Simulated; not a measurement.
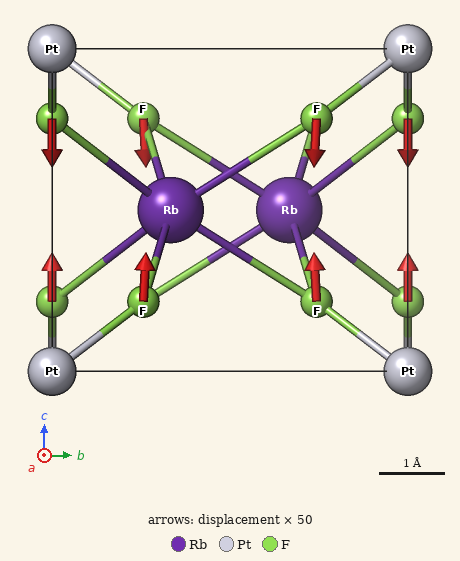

A relaxation of crystalline Rb2PtF6 (built on the Li2ZrF6-162 type type). The starting structure is drawn; red arrows show the displacements (the part carried along by the change of the cell is left out), magnified 50 times.

A ball-and-stick model of the cell of the calculation, seen along the a axis.

These are results of DFT, r2SCAN+rVV10, plane waves, PAW, not measurements. Settings: plane-wave cutoff 500 eV; k-point mesh 6 × 6 × 6; occupations fermi dirac; smearing width 0.03 eV; no spin polarisation; cell and atoms relaxed; force threshold 0.01 eV/Å; at most 120 steps.

### Atoms of which element are displaced furthest, and by how much?

Fluorine: up to 0.015 Å, against 0.000 Å for rubidium.

### Describe the change and its energy.

The energy falls by 1.1 meV per atom in 4 accepted moves (5 points after the start). Largest force component: 0.019 eV/Å at the start, 0.0036 eV/Å at the end. Pressure: −0.61 GPa at the start and 0.00 GPa at the end. At 1 point the geometry stayed and the basis and grid were re-selected for the new cell (energy shift of 0.2 meV per atom at most each time). The largest moves relative to the cell, 0.015 Å, are those of F atoms. Rb and Pt stay in place. The drawn cell changes as follows: a = b 6.324 → 6.346 Å (+0.4 %), c 4.969 → 4.828 Å (−2.8 %); the volume changes by −2.2 %. Among the contacts that change: F–Rb 2.772 → 2.751 Å. The space group stays P-31m (No. 162).

The r2SCAN+rVV10 relaxation behind this (9 atoms in its input) took 52 s of wall time on 4 threads of Arm Neoverse V2, with a peak memory of 1.3 GiB. Command: `dft run input.yaml --threads 4 --pin off --max-ram 4608MiB --backend cpu --events-out ev --progress --plain --runs-dir out`. The host was shared with other jobs. The program was a development build.
